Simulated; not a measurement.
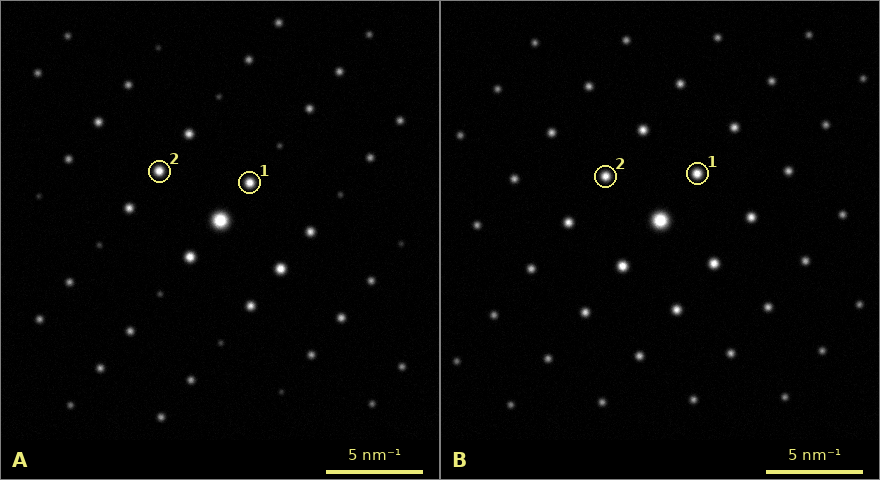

Kinematic electron diffraction patterns (120 kV, B = 0.5 Å², same scale) along [1-10] of the run's own cell, for the start and the end of one relaxation of BiTe with DFT PBE, scalar-relativistic, plane waves, PAW. k mesh 8×8×4. The start is a generated model structure, and the relaxation ends in the nearest stationary point of its symmetry, not necessarily the ground state. Spot 1 is 0 0 -2 and spot 2 is 1 1 0 in both.

Start structure:

```yaml
crystal:
  lattice:
    - [4.90726, 0.00000, 0.00000]
    - [-2.45363, 4.24981, 0.00000]
    - [0.00000, 0.00000, 8.03695]
  atoms:
    - { symbol: Bi, position: [0.66667, 0.33333, 0.00000] }
    - { symbol: Bi, position: [0.33333, 0.66667, 0.50000] }
    - { symbol: Te, position: [0.66667, 0.33333, 0.62520] }
    - { symbol: Te, position: [0.33333, 0.66667, 0.12520] }
```

Which pattern belongs to the start structure, and which to the relaxed one?

Answer. A is the start: its cell gives d(1) = 4.018 Å, d(2) = 2.454 Å and an angle of 90.0°. B is the relaxed structure, with d(1) = 3.221 Å (-19.8 %), d(2) = 2.753 Å (+12.2 %) and 90.0°.

Name reflections whose intensity changes strongly on relaxation.

Answer. 0 0 4 goes from 0.95 to 30 % of the strongest spot; 1 1 -4 goes from 0.71 to 21 % of the strongest spot; 2 2 4 goes from 0.34 to 10 % of the strongest spot.

Summarise the relaxation behind the change.

Answer. The volume changed by +0.9 % to 42.29 Å³ an atom; with the mean shift removed, the atoms moved by up to 0.40 Å relative to the cell; the space group went from P6_3mc (No. 186) to P6_3/mmc (No. 194); the free energy fell by 260 meV an atom. Relaxed cell: a = 5.506 Å, b = 5.506 Å, c = 6.443 Å, α = 90.00°, β = 90.00°, γ = 120.00°.

The PBE cell relaxation behind this (4 atoms in its input) took 2.3 min on 2 threads of Arm Neoverse V2, with a peak memory of 0.5 GiB. Launch command: `dft run input.yaml --threads 2 --pin off --max-ram 2662MiB --backend cpu --events-out ev --progress --plain --runs-dir out`. The host was shared with other jobs. The program was a development build.
